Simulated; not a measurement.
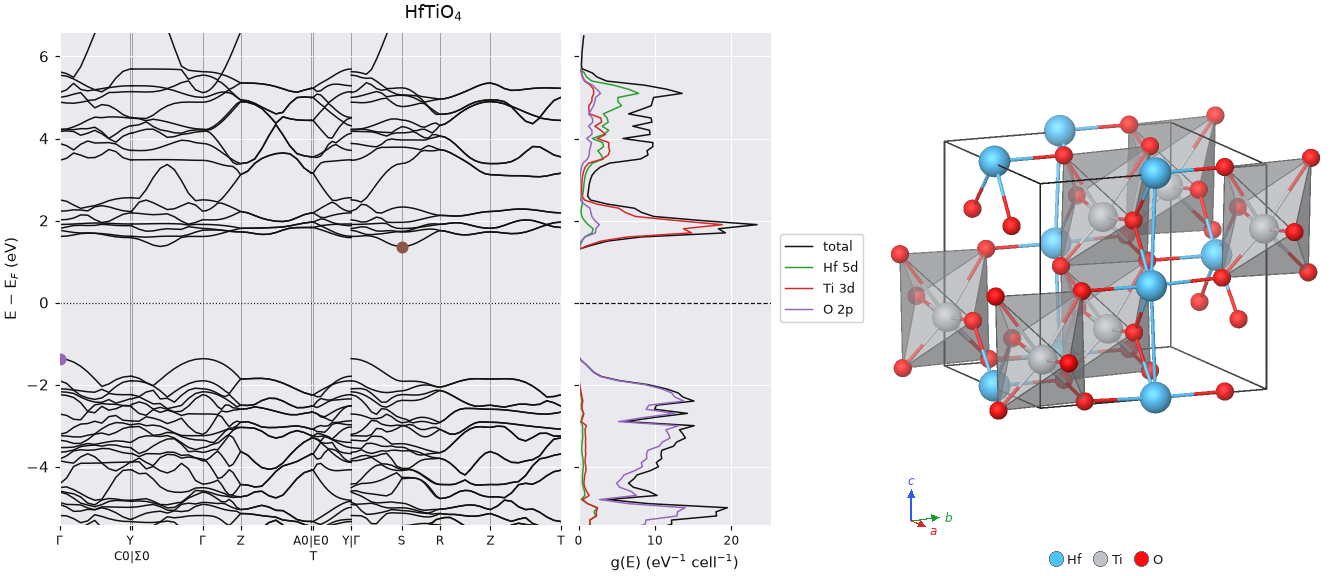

Band structure and density of states of HfTiO₄, space group Cmc2_1, 12 atoms in the cell, beside the structure. Method: DFT PBE, scalar-relativistic, plane waves, PAW, no spin polarisation, 6×6×4 k mesh, 420 eV cutoff, Gaussian smearing of 0.02 eV. Energies are counted from the Fermi level. The partial curves are projected on Löwdin-orthogonalised atomic shells.

The material is gapped. The gap along this path is 2.73 eV and indirect, from the valence-band top at Γ to the conduction-band bottom at S; the smallest direct gap is 2.98 eV, at Γ. The top valence level at Γ is a single band, not degenerate (spin aside). The top valence band spans 0.9 eV and the lowest conduction band 0.5 eV. The direct gaps are 3.28 eV at S, 2.98 eV at Γ and 3.82 eV at R.

The structure is an invented one, so it need not be a known or stable phase. Spin-orbit coupling is left out, which matters for Hf.

Cost: the PBE single point behind this (12 atoms in its input) took 63 s of wall time on 4 threads of Intel Xeon Platinum 8259CL (Skylake/Cascade Lake), with a peak memory of 1.3 GiB. The host was shared, and the program was a development build.
